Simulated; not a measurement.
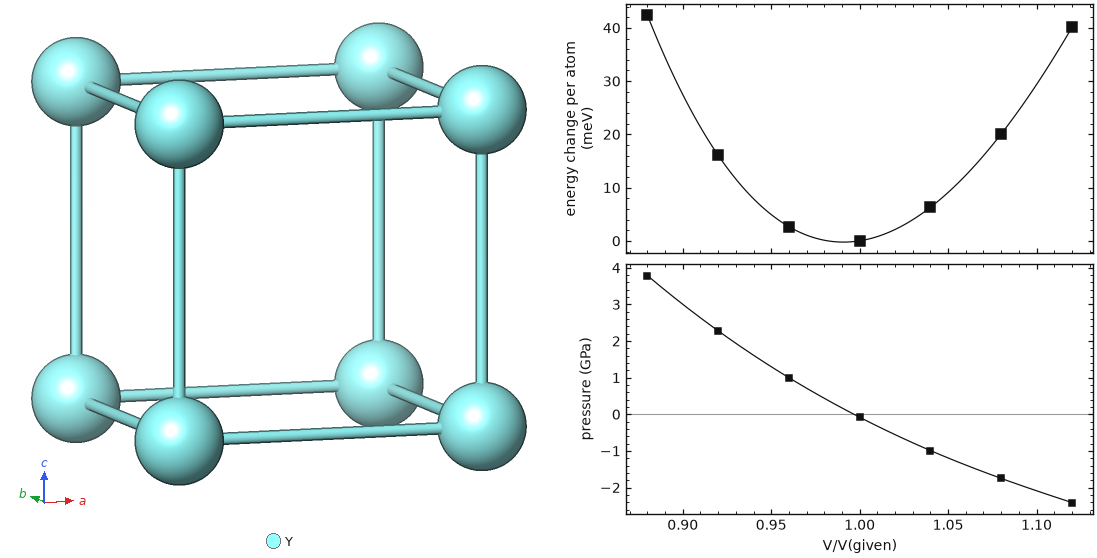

The figure shows the energy change per atom and pressure against V/V(given) for Y, space group Pm-3m (No. 221). The conventional cell is drawn beside the plot.

Cell as given: a = 3.310 Å, b = 3.310 Å, c = 3.310 Å, α = 90.00°, β = 90.00°, γ = 90.00°; 1 atom.

Method: plane-wave DFT, scalar-relativistic PAW made under PBE with cores redone for the functional, no dispersion; the given relaxed cell is scaled uniformly, energy at zero smearing counts from the unscaled cell, pressure at the given Fermi-Dirac smearing is positive in compression. Level: revPBE, no spin polarisation.

- wave cutoff: 420 eV
- smearing width: 0.1 eV
- k mesh: 11×11×11

V(given) is 36.28 Å³/atom; the printed pressures vanish at a volume slightly off the minimum of the energy fit, as a finite basis (Pulay stress) and smearing make them.

> How stiff is the solid, and where is its volume at rest?

A third-order Birch–Murnaghan fit gives V0 = 35.94 Å³/atom, B0 = 25.5 GPa and B′ = 3.5.

> What does the pressure do across the range?

It falls from 3.79 GPa at V/V(given) 0.88 to −2.41 GPa at 1.12, and changes sign near 1.00.

Timing: 7 timed runs behind this (revPBE equation of state) took 0.67 to 1.2 s of wall time each (median 0.91 s), on 2 threads of Arm Neoverse V1. Launch command: `dft run input.yaml --threads 2 --pin off --max-ram 5120MiB --backend cpu --events-out ev --progress --plain --runs-dir out`. The hosts were shared, and the program was a development build.
